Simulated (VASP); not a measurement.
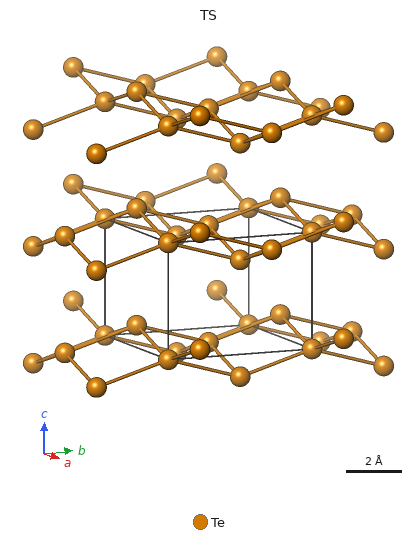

Crystalline Te (a generated structure, set up in P4/nmm), relaxed (cell and atoms) with several dispersion corrections. The picture shows the result with TS. The picture is a ball-and-stick view of the cell of the calculation, repeated 1 × 1 × 2 with one cell outlined, seen slightly off an axis.

Computed with VASP 6.6.1: PBE, VASP PAW PBE potentials, recommended. Settings: plane-wave cutoff 600 eV; k-point mesh 4 × 4 × 5; occupations fermi-dirac; smearing width 0.05 eV; no spin polarisation.

```
dispersion correction  volume (Å³/atom)  a (Å)  c (Å)
                   TS            36.723  5.795  4.375
                  MBD            37.043  5.798  4.407
                   D3            36.610  5.789  4.369
               MBD-FI            36.596  5.792  4.363
                 none            41.861  5.834  4.919
                 dDsC            36.781  5.784  4.398
               D3(BJ)            35.021  5.760  4.223
                TS-HI                 ?      ?      ?
                   D4            34.811  5.757  4.202
                   D2            34.431  5.758  4.155
```

Question: Estimate the missing row from the others, and compare with the calculation.

Answer: With TS-HI the volume falls between dDsC (36.781) and MBD (37.043). The calculation gives 36.977 Å³/atom (a = 5.797 Å, c = 4.401 Å). In order of volume: D2 < D4 < D3(BJ) < MBD-FI ≈ D3 < TS < dDsC < TS-HI < MBD < none; the spread is 21.6 %.

Timing: 10 timed runs behind this (inputs of 4 atoms) took 4.6 to 13 min of wall time each (median 7.1 min), on one MPI rank of Intel Xeon Platinum 8488C (Sapphire Rapids). For example: PBE cell relaxation, 4.6 min; PBE+D3 cell relaxation, 5.8 min; PBE+D3(BJ) cell relaxation, 6.3 min; PBE+D4 cell relaxation, 7.4 min; PBE+D2 cell relaxation, 12 min. Launch command: `mpirun -np 1 vasp_std > vasp.out`. Each time covers all that its run computed. The hosts were shared, so the times are rough.
